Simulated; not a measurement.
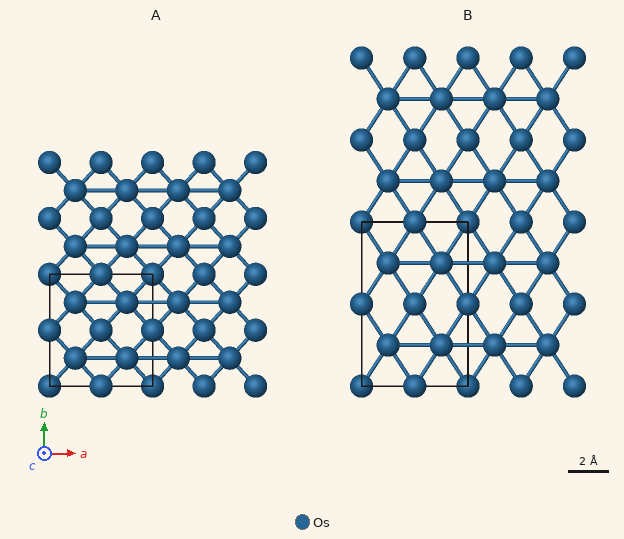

Two geometries of a crystal of Os (built on the random type) (coarse preliminary run), drawn at one scale. One is the start of a relaxation, the other its converged end. The picture is a ball-and-stick view of the conventional cell (4 times the calculation's cell), repeated 2 × 2 × 1 with one cell outlined, seen along the c axis. Lengths and directions refer to the drawn axes.

The calculation used an electronic-structure code, DFT PBE, scalar-relativistic, plane waves, PAW. Settings: plane-wave cutoff 420 eV; k-point mesh 6 × 6 × 6; occupations gaussian; smearing width 0.1 eV; no spin polarisation; cell and atoms relaxed; force threshold 0.04 eV/Å; at most 70 steps.

Question: Which one is relaxed?

Answer: Structure B is the relaxed one. Case: random cell with space group Fmmm (No. 69). After 16 accepted moves (19 points after the start) the energy has fallen by 5849 meV per atom. All forces vanish by symmetry, so only the cell relaxes. Pressure: 197.35 GPa at the start and 0.04 GPa at the end. The SCF was repeated 3 times at an unchanged geometry on a basis and grid sized afresh for the cell, which shifted the energy by 159 meV per atom at most. The atoms keep their places relative to the cell (all moves are under 0.005 Å). The volume changes by +12.2 %, with a 5.269 → 5.443 Å (+3.3 %), b 5.718 → 8.391 Å (+46.7 %), c 6.568 → 4.863 Å (−26.0 %). Near-neighbour distances that change, for instance: Os–Os 2.859 → 4.196 Å, Os–Os 3.284 → 2.431 Å, Os–Os 1.944 → 2.501 Å, Os–Os 2.635 → 2.722 Å. New near contacts form: Os–Os (3.28 → 2.43 Å). Bond angles that change, for instance: Os–Os–Os 94.7° → 114.1°, Os–Os–Os 85.3° → 65.9°, Os–Os–Os 132.7° → 123.0°. The space group stays Fmmm (No. 69).

Timing: the PBE cell relaxation behind this (3 atoms in its input) took 66 s (wall time) on one thread (processor not recorded). The program was a development build.
